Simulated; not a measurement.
# VAs: what the fields show

```xyz
12
Lattice="-2.8391 2.8391 0.0000 2.8391 0.0000 2.8391 11.3565 11.3565 -11.3565" Properties=species:S:1:pos:R:3 pbc="T T T"
V     8.5175    8.5174   -5.6783
V     2.8391    5.6782   -2.8391
V     0.0000    0.0000    0.0000
As    7.0978    9.9369   -7.0978
As    4.2587    4.2587   -4.2587
As    1.4196    1.4196    1.4195
V     8.5173   11.3565   -8.5174
V     5.6783    5.6783   -5.6783
V     2.8392    2.8392    0.0000
As    9.9370    9.9370   -9.9370
As    7.0979    7.0979   -4.2587
As    1.4195    4.2587   -1.4195
```

Space group F-43m; started from the zincblende prototype, which need not be the ambient phase; not relaxed (largest force 0.3 eV/Å); the SCF solution may not be the lowest one; the program warned that another magnetic order may lie lower; spin-polarised.

Level of theory: DFT PBE, scalar-relativistic, plane waves, PAW.

Core electrons are frozen (PAW), and the valence fields are smoothed inside the atomic spheres.

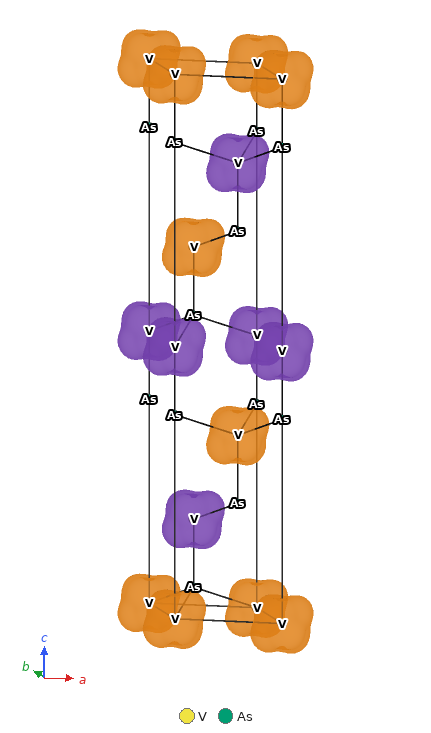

Figure 1. Isosurfaces of the spin density (up minus down) at +0.06 (orange) and −0.06 e/Å³ (purple), seen slightly off an axis. Sticks mark near contacts.

Where is the spin, and how is it ordered?

The spin density sits on V: +1.6 μB (×3) and −1.6 μB (×3) in one cell of 12 atoms, with smaller moments on other sites: As (±0.07 μB): antiferromagnetic in this solution, which needn't be the ground state, with some nearest magnetic neighbours parallel and some opposed. The cell of the calculation (4 atoms) carries 0.0 μB of net spin moment.

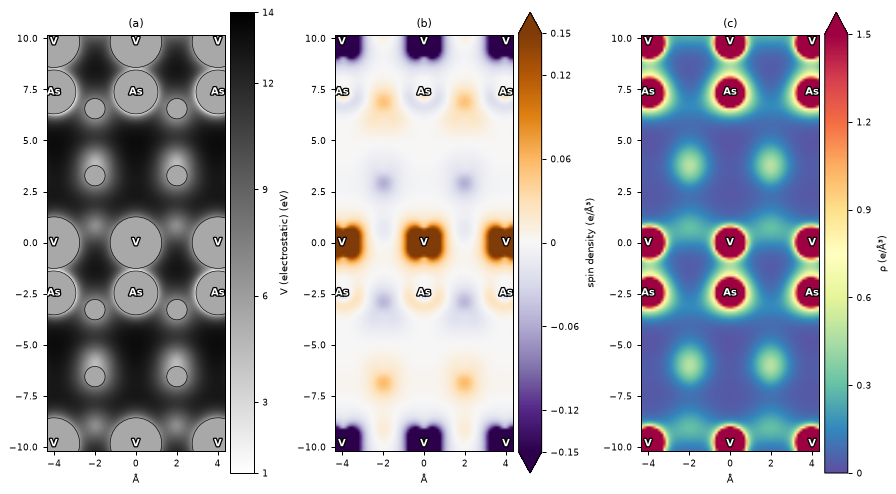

Figure 2. (a) electrostatic potential (local pseudopotential plus Hartree) felt by an electron; (b) spin density; (c) valence electron density on the (010) plane of the cell of the magnetic structure. Grey discs cover the atomic cores in the potential map.

What do the fields say about this system?

- Atoms in the plane: V and As.
- V–As (2.46 Å): ρ at the midpoint is about 0.47 e/Å³.
- Between the atoms the lowest density in this plane is 0.02 e/Å³.
- Outside the cores the potential energy rises away from the atoms and is highest about 2.4 Å from the nearest atoms; its zero is arbitrary.

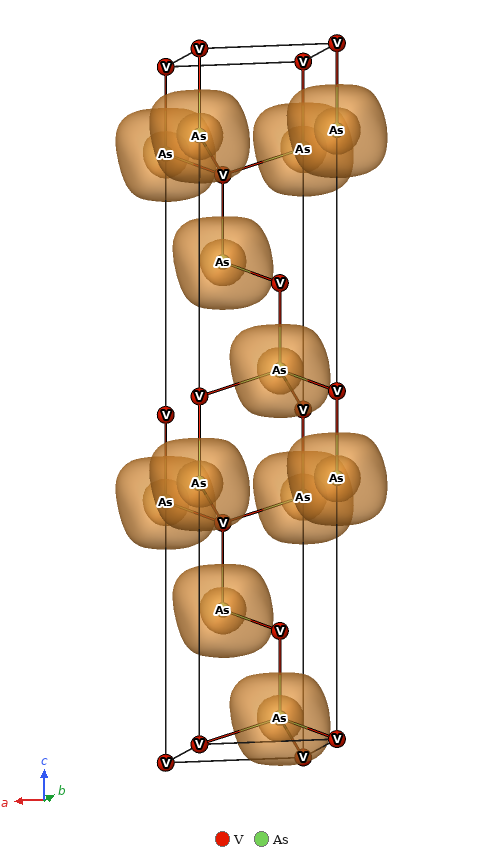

Figure 3. Isosurface of the ELF at 0.55 (orange), seen at an oblique angle. Core shells and regions of very low density are left out. Sticks mark near contacts.

Describe the localisation domains.

The surface consists of six regions wrapped around As (the valence shell of each), counted in one cell of 12 atoms. Regions shared between cells count once. Along the contacts the grid gives the following. V–As (2.46 Å): the ELF is about 0.60 at the midpoint.

Timing: the PBE single point behind this (4 atoms in its input) took 24 s on 2 threads of Arm Neoverse V2, with a peak memory of 0.65 GiB. Launch command: `dft run input.yaml --threads 2 --pin off --max-ram 2662MiB --backend cpu --events-out ev --progress --plain --runs-dir out`. The host was shared, so the time is rough. The program was a development build.
